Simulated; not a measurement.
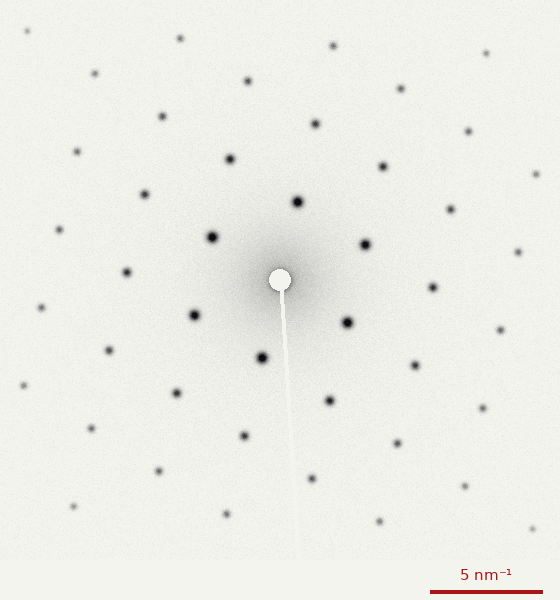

The pattern is a kinematic simulation for 300 kV electrons (no multiple scattering; isotropic B = 1 Å²).

Candidate phases (model or computed cells):
A. Mn, space group I-43m (No. 217), a = 8.74 Å
B. In, space group Fd-3m (No. 227), a = 7.00 Å
C. In, space group Fm-3m (No. 225), a = 4.84 Å
D. Ta, space group Pm-3m (No. 221), a = 2.76 Å

**Identify the phase and the zone axis.**

Candidate C (In), along [110] or an equivalent direction. The spots form a centred rectangular net with both shortest vectors at d = 2.80 Å, 70.5° apart. They index as -1 1 -1 and -1 1 1; no zone of the other candidates with indices up to 3 has this net.

Run times: 4 timed runs behind this took 2.1 s to 3.8 min of wall time each, on 2 to 8 threads of Intel Xeon 6975P-C (Granite Rapids), where recorded. Some shared hosts; development build.
